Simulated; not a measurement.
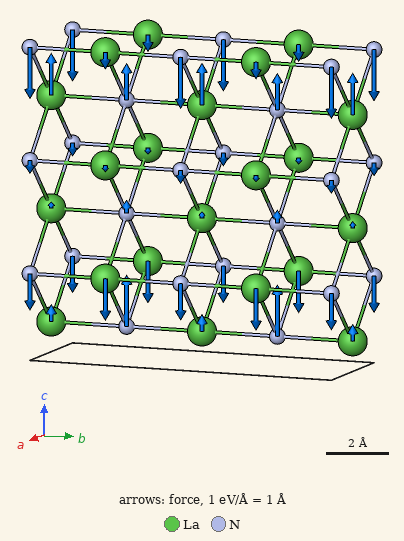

Starting geometry of a slab of composition LaN (cut from the Fm-3m phase) with the computed forces as blue arrows. Style: ball-and-stick. Shown: the 1 × 2 repeat of the cell, outlined in the plane, without the vacuum, slightly off an axis.

The slab is the (1 1 0) face of LaN.

Level of theory: DFT PBE, scalar-relativistic, plane waves, PAW. Set-up: plane-wave cutoff 420 eV; k-point mesh 9 × 7 × 1; occupations gaussian; smearing width 0.1 eV; no spin polarisation; dipole correction; atoms relaxed in a fixed cell; force threshold 0.02 eV/Å; at most 60 steps.

**What follows when this structure is relaxed?**

It isn't relaxed: the largest force vector, on N atoms, is 1.73 eV/Å. The final displacements follow the starting forces only in part (cosine between the two patterns 0.84). The largest moves relative to the layer's centre, 0.47 Å, are those of N atoms. Largest moves by element: N 0.47 Å, La 0.15 Å. The cell stays as it was. Among the contacts that change: La–N 2.655 → 3.038 Å, La–N 2.655 → 3.016 Å, La–N 2.655 → 2.329 Å, La–N 2.655 → 2.351 Å. Among the angles between lasting bonds that change: N–La–N 90.0° → 107.4°, La–N–La 90.0° → 107.4°, La–N–La 90.0° → 106.0°. After 6 geometry steps the energy has fallen by 1.947 eV per cell of the calculation. Largest force component: 1.7 eV/Å at the start, 0.0056 eV/Å at the end. The run took 7.4 min on 2 threads of AMD EPYC 7R43 64-Core Processor (Zen 3), with other jobs on the host, peak memory 1 GiB.
